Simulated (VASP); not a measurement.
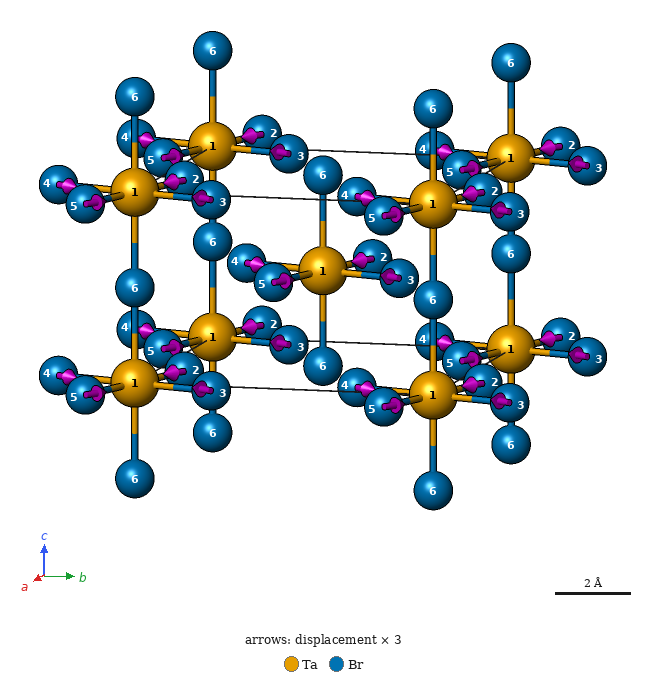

A relaxation of a crystal of TaBr5 (a generated structure, set up in I4/m). The starting structure is drawn; purple arrows show the displacements (the part carried along by the change of the cell is left out), 3 times their true length.

Style: ball-and-stick. Shown: the conventional cell (2 times the calculation's cell), slightly off an axis. Lengths and directions refer to the drawn axes.

The run lets cell and atoms move.

Computed with Kohn-Sham DFT of a periodic cell, PBE, VASP PAW PBE potentials, recommended (VASP).

Input
```
  ALGO = Fast
  EDIFF = 1E-4
  EDIFFG = -0.08
  ENCUT = 520
  GGA = PE
  IBRION = 2
  ISIF = 3
  ISMEAR = 0
  LASPH = True
  LCHARG = False
  LREAL = False
  LWAVE = False
  NELM = 60
  NSW = 24
  PREC = Normal
  SIGMA = 0.15
```

Launched with:
```bash
cat potpaw_PBE.64/Ta_pv/POTCAR potpaw_PBE.64/Br/POTCAR > POTCAR
mpirun -np 1 vasp_std > vasp.out
```

Which element moves most?

Answer. Bromine: up to 0.27 Å, against 0.00 Å for tantalum.

What did the optimiser do to the structure, and how much energy did it gain?

Answer. The largest moves relative to the cell, 0.27 Å, are those of Br2, Br3, Br4 and Br5. Br5 goes along [−3 2 0]. Ta stays in place. The volume changes by +27.9 %, with a = b 8.300 → 9.273 Å (+11.7 %), c 5.200 → 5.329 Å (+2.5 %). Some distances before and after: Ta1–Br6 2.600 → 2.664 Å, Ta1–Br2 2.449 → 2.481 Å. The space group stays I4/m (No. 87). Over 12 geometry steps the energy falls by 0.282 eV per cell of the calculation. The largest force component goes from 0.45 to 0.041 eV/Å. The pressure goes from 3.67 to −0.01 GPa. The volume changes by over a tenth within one run on a fixed set of plane waves, so the end point should be relaxed again from the new cell. It ran on 1 thread of Intel(R) Xeon(R) Platinum 8488C (Sapphire Rapids) (shared host).

The PBE cell relaxation behind this (6 atoms in its input) took 2.5 min of wall time on one MPI rank of Intel Xeon Platinum 8488C (Sapphire Rapids). The machine was shared, so the time is rough.
